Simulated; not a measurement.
System: As₂Se₃.

Method: relaxed lattice of one prototype by several density functionals, zero stress, symmetry kept, spin-unpolarised plane waves.

prototype tetradymite; atoms in cell 5; periodic directions 3.

What does the calculation give for the volume per atom by functional? The cases: PBE-D4; PBE-D3(BJ); r2SCAN+rVV10.

PBE-D3(BJ) gives 22.312 Å³, PBE-D4 22.329 Å³ and r2SCAN+rVV10 23.049 Å³.

```csv
functional,volume per atom (Å³),lattice constant a (Å),lattice constant c (Å)
PBE-D4,22.329,3.771,27.201
PBE-D3(BJ),22.312,3.770,27.190
r2SCAN+rVV10,23.049,3.771,28.066
```

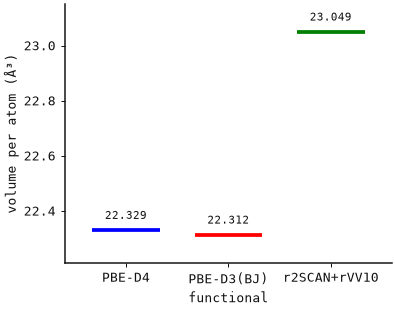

Cost: 3 timed runs behind this (inputs of 5 atoms) needed 31 s to 2.7 min of wall time each, on 2 threads (processor not recorded). The program was a development build.
